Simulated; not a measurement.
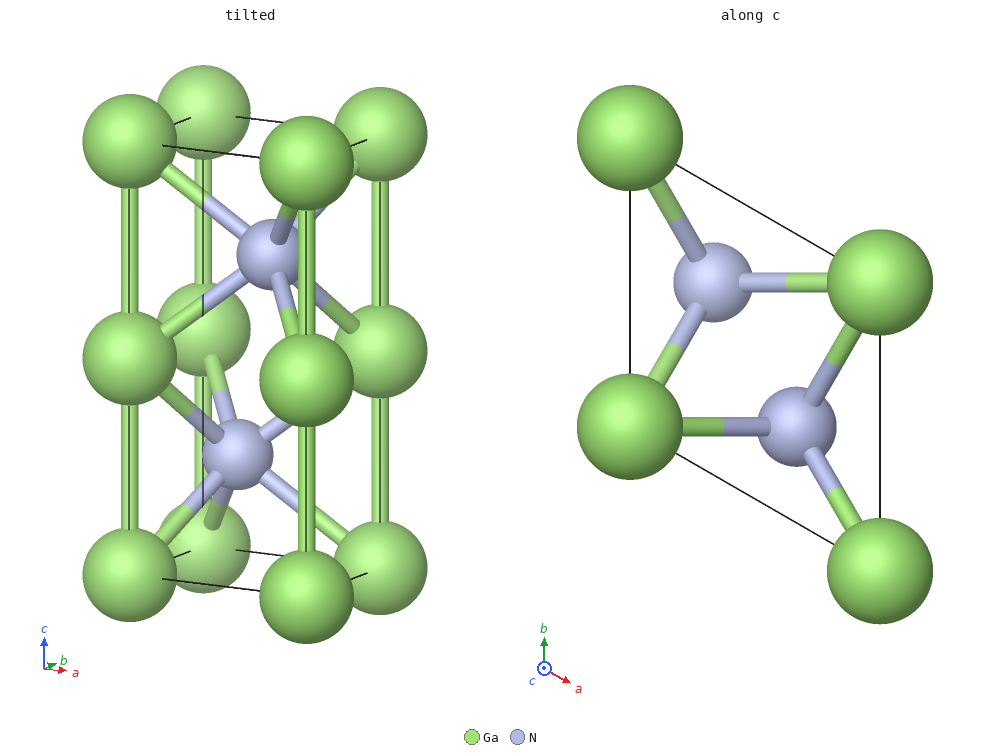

Shown here is a ball-and-stick view of the crystal, taken slightly off an axis and along the c axis. One conventional unit cell is framed, with atoms on its boundary repeated.

GaN, nickel arsenide (NiAs) type, space group P6_3/mmc (No. 194), a = 2.917 Å, b = 2.917 Å, c = 4.948 Å, α = 90.00°, β = 90.00°, γ = 120.00°. The model was built from a structure type filled with these elements by a generator (whether the compound takes this form wasn't checked). The cell was then strained or its atoms displaced on purpose. It went into a calculation with the program.

This one geometry was computed with an electronic-structure code (DFT, plane waves, PAW) at three levels of theory: HSE06, r2SCAN and PBE. It was relaxed with r2SCAN and then strained.

Which level gives the highest pressure at this volume, and what does that say about its equilibrium volume?

Highest: PBE (21.7 GPa), which points to the largest equilibrium volume. Lowest, with the smallest volume: HSE06 (11.8 GPa). Levels within 0.5 GPa of each other can't be told apart.

How does the band gap change with the level of theory?

PBE: a gap of 1.64 eV, indirect; r2SCAN: a gap of 2.24 eV, indirect; HSE06: a gap of 3.03 eV, indirect.

Collect the results in a table.

| level | cutoff (eV) | k-mesh of the run's cell | gap (eV) | pressure (GPa) |
| --- | --- | --- | --- | --- |
| HSE06 | 420 | 6×6×4 | 3.03 | 11.8 |
| r2SCAN | 500 | 12×12×6 | 2.24 | 13.2 |
| PBE | 420 | 12×12×6 | 1.64 | 21.7 |

Gaps are taken on the k-mesh, the band path or extra points of each run.

Wall-clock times with 4 atoms in the input: PBE single point, 1.3 s; r2SCAN single point, 3 s; HSE06 single point, 35 s. They ran on 4 threads (processor not recorded). This isn't a like-for-like benchmark. The program was a development build.
